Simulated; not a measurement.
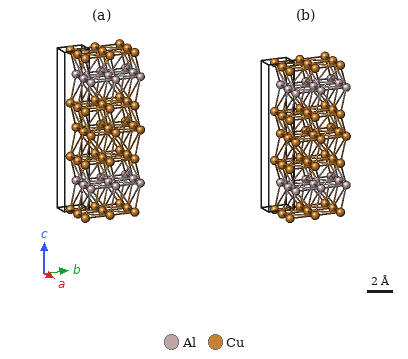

The structure of solid AlCu$_{2}$ (a generated structure, set up in P-6m2) (coarse preliminary run) before (left) and after (right) a relaxation, at one scale.

The picture is a ball-and-stick view of the cell of the calculation, repeated 3 × 3 × 1 with one cell outlined, seen slightly off an axis.

Theory: DFT PBE, scalar-relativistic, plane waves, PAW.

Input
```yaml
crystal:
  lattice:
    - [2.709979, 0.0, 0.0]
    - [-1.3549895, 2.34691066, 0.0]
    - [0.0, 0.0, 12.94703191]
  atoms:
    - { symbol: Al, position: [0.33333333, 0.66666667, 0.83333333] }
    - { symbol: Al, position: [0.33333333, 0.66666667, 0.16666667] }
    - { symbol: Cu, position: [0.33333333, 0.66666667, 0.5] }
    - { symbol: Cu, position: [0.66666667, 0.33333333, 0.0] }
    - { symbol: Cu, position: [0.66666667, 0.33333333, 0.33333333] }
    - { symbol: Cu, position: [0.66666667, 0.33333333, 0.66666667] }
basis:
  ecutwfc: 420
kpoints:
  mp_grid: { grid: [6, 6, 2] }
hamiltonian:
  xc: pbe
scf:
  occupations: { method: gaussian, width: 0.1 }
  lower_state_search: "off"
output:
  forces: true
  stress: true
  eigenvalues: true
relax:
  adjacent_minimum: "off"
  f_tol: 0.04
  max_steps: 70
  cell: { stress_tol: 0.4 }
```

Command:
```bash
dft run input.yaml --threads 1 --pin off --max-ram 2560MiB --backend cpu --events-out ev --progress --plain --runs-dir out
```

### What changed between the two?

The largest moves relative to the cell, 0.010 Å, are those of Al1 and Al2. Al2 goes along +c. By element the largest moves are Al 0.010 Å, Cu 0.002 Å. The drawn cell changes as follows: a = b 2.710 → 2.769 Å (+2.2 %), c 12.947 → 11.927 Å (−7.9 %); the volume changes by −3.9 %. Some distances before and after: Al1–Cu6 2.665 → 2.542 Å, Cu3–Cu5 2.665 → 2.552 Å, Al1–Cu4 2.665 → 2.559 Å, Cu3–Cu3 2.710 → 2.769 Å. The space group stays P-6m2 (No. 187). After 4 accepted moves (5 points after the start) the energy has fallen by 0.238 eV per cell of the calculation. Largest force component: 0.18 eV/Å at the start, 0.003 eV/Å at the end. Pressure: −5.46 GPa at the start and 0.05 GPa at the end. The SCF was repeated once at an unchanged geometry on a basis and grid sized afresh for the cell, which shifted the energy by 1.6 meV per cell of the calculation at most.

Limits of the set-up: the k-point mesh may be coarse for a cell with partly filled bands.

The PBE cell relaxation behind this (6 atoms in its input) took 16 s on one thread of Intel Xeon 6975P-C (Granite Rapids), with a peak memory of 0.41 GiB. The host was shared, so the time is rough. The program was a development build.
